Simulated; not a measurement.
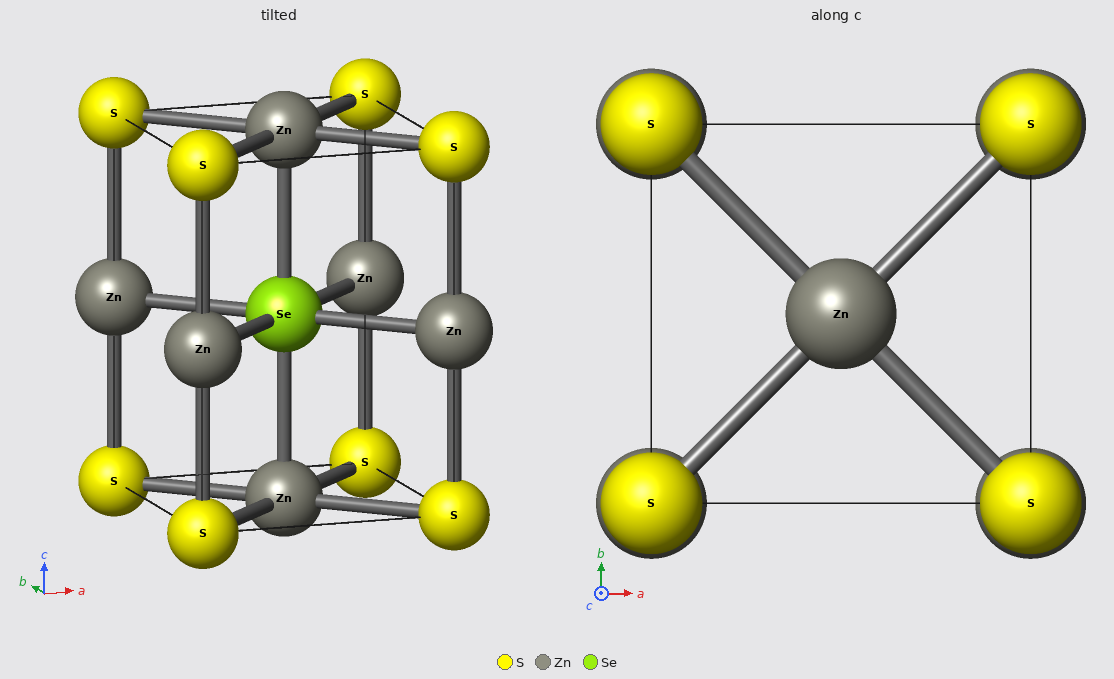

Ball-and-stick representation of a periodic structure, projected slightly off an axis and along the c axis. The lines enclose the conventional unit cell; boundary atoms appear with their images.

Zn₂SeS, space group P4/mmm (No. 123), a = 3.675 Å, b = 3.675 Å, c = 5.192 Å, α = 90.00°, β = 90.00°, γ = 90.00°. Origin of the cell: a structure type filled with these elements by a generator (whether the compound takes this form wasn't checked). Earlier steps of the study may have refined or changed the cell and positions. It went into a calculation with the program.

This one geometry was computed with an electronic-structure code (DFT, plane waves, PAW) at three levels of theory: PBE with spin-orbit coupling, PBE and r2SCAN. It was relaxed beforehand with r2SCAN.

### Which level gives the highest pressure at this volume, and what does that say about its equilibrium volume?

Highest: PBE with spin-orbit coupling (2.2 GPa) and PBE (2.2 GPa), which points to the largest equilibrium volume. Lowest, with the smallest volume: r2SCAN (0.0 GPa). Levels within 0.5 GPa of each other can't be told apart.

### How does the band gap change with the level of theory?

All levels give a metal.

### Collect the results in a table.

| level | cutoff (eV) | k-mesh of the run's cell | gap (eV) | pressure (GPa) |
| --- | --- | --- | --- | --- |
| PBE with spin-orbit coupling | 420 | 8×8×6 | metal | 2.2 |
| PBE | 420 | 8×8×6 | metal | 2.2 |
| r2SCAN | 500 | 8×8×6 | metal | 0.0 |

Gaps are taken on the k-mesh, the band path or extra points of each run.

Time and hardware: 3 timed runs behind this (inputs of 4 atoms) needed 5.1 to 29 s of wall time each, on 2 threads of Arm Neoverse V2. For example: PBE band structure, 5.1 s; r2SCAN single point, 9.7 s. Launch command: `dft run input.yaml --threads 2 --pin off --max-ram 2211MiB --backend cpu --events-out ev --progress --plain --runs-dir out`. Each time covers all that its run computed. The hosts were shared, and the program was a development build.
